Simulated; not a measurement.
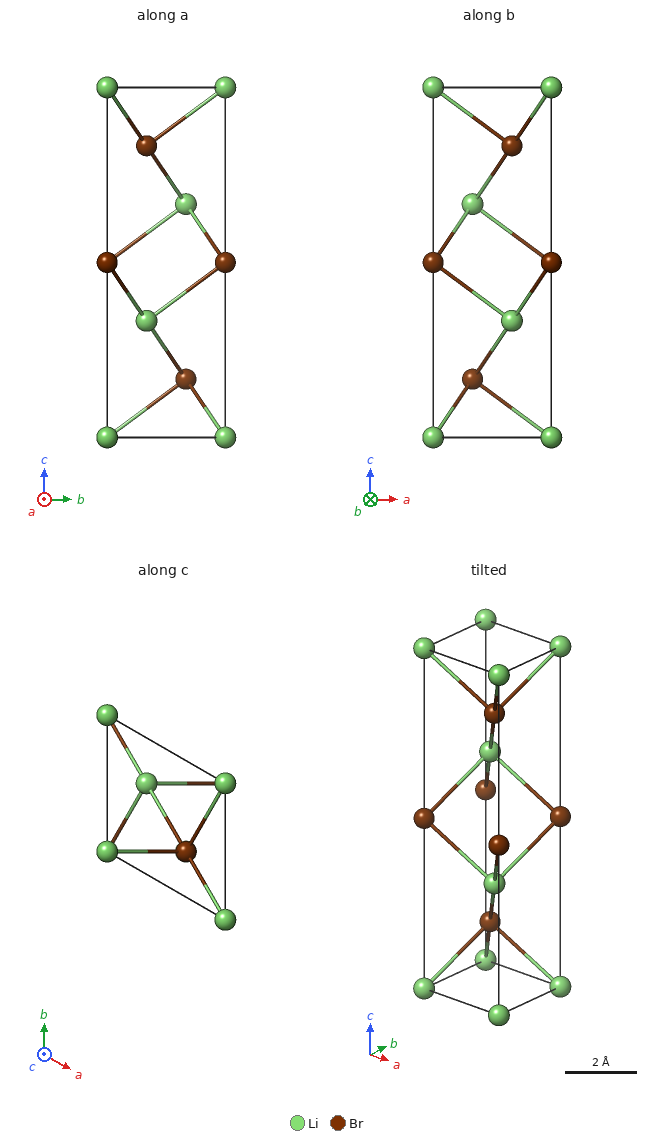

Shown here is a ball-and-stick view of the crystal, taken along the a axis, along the b axis, along the c axis and slightly off an axis. The box is the conventional unit cell; atoms on or close to its faces, edges and corners are drawn wherever they repeat.

Lattice parameters: a = 3.874 Å, b = 3.874 Å, c = 9.939 Å, α = 90.00°, β = 90.00°, γ = 120.00°.

Set out the cell and atoms as a table of Wyckoff sites.

Space group R-3m:H (No. 166).
```
atom  site       x       y       z
  Li    3a  0.0000  0.0000  0.0000
  Br    3b  0.3333  0.6667  0.1667
```

Its origin is a structure type filled with these elements by a generator (whether the compound takes this form wasn't checked). The cell was then strained or its atoms displaced on purpose. It was run through an electronic-structure code as a DFT input.

Run time: the HSE06 single point behind this (2 atoms in its input) took 41 s on 4 threads (processor not recorded). The program was a development build.
